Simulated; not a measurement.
Start from this file.

```
CELL_PARAMETERS angstrom
4.04553 0.00000 0.00000
-2.02276 3.50353 0.00000
0.00000 0.00000 4.38034
ATOMIC_POSITIONS crystal
Dy 0.00000 0.00000 0.00000
Ga 0.33333 0.66667 0.50000
Ga 0.66667 0.33333 0.50000
```

Question: Characterise the structure given above.

Answer: The material is DyGa$_{2}$. It belongs to space group P6/mmm (No. 191) and has a primitive hexagonal lattice. Structure type: AlB₂ type. It has 3 atoms to the cell (1 Dy, 2 Ga). Every Dy atom has twelve Ga at 3.20 Å as neighbours. Ga is surrounded by six Dy and three Ga (3.20 Å to Dy, 2.34 Å to Ga). The bonds build a three-dimensional framework.

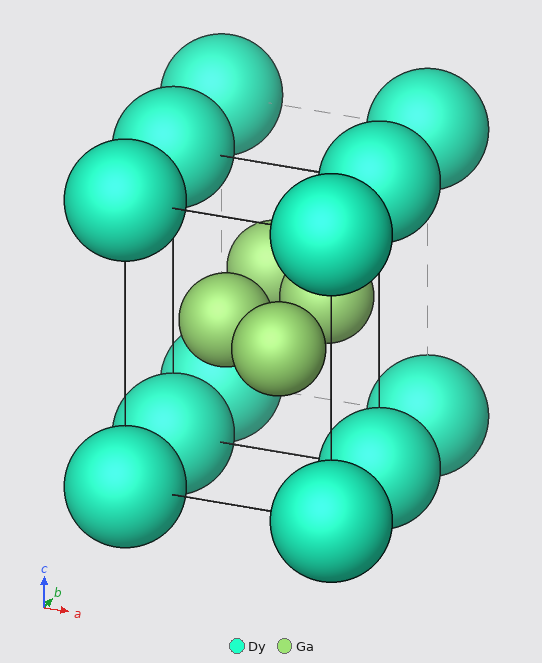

Structure drawing (spheres-only), viewed slightly off an axis. The picture spans 1×2×1 cells, one conventional unit cell being drawn with solid lines. Colours: dysprosium teal, gallium green.

The cell started as a structure type known for this compound. Earlier steps of the study, as a rule a relaxation of our own, may have changed the cell and positions, so they can lie some per cent off the listed ones. An electronic-structure calculation with the program was run on it.

At this level of theory the run's own cell isn't at rest (compressed, at 4 GPa), so its distances can differ from those at equilibrium, the more so the softer the solid.

Run time: the r2SCAN single point behind this (3 atoms in its input) took 9.6 min of wall time on 8 threads of Arm Neoverse N1, with a peak memory of 4.5 GiB. Launch command: `dft run input.yaml --threads 8 --pin off --max-ram 15360MiB --backend cpu --events-out ev --progress --plain --runs-dir out`. The host was shared with other jobs. The program was a development build.
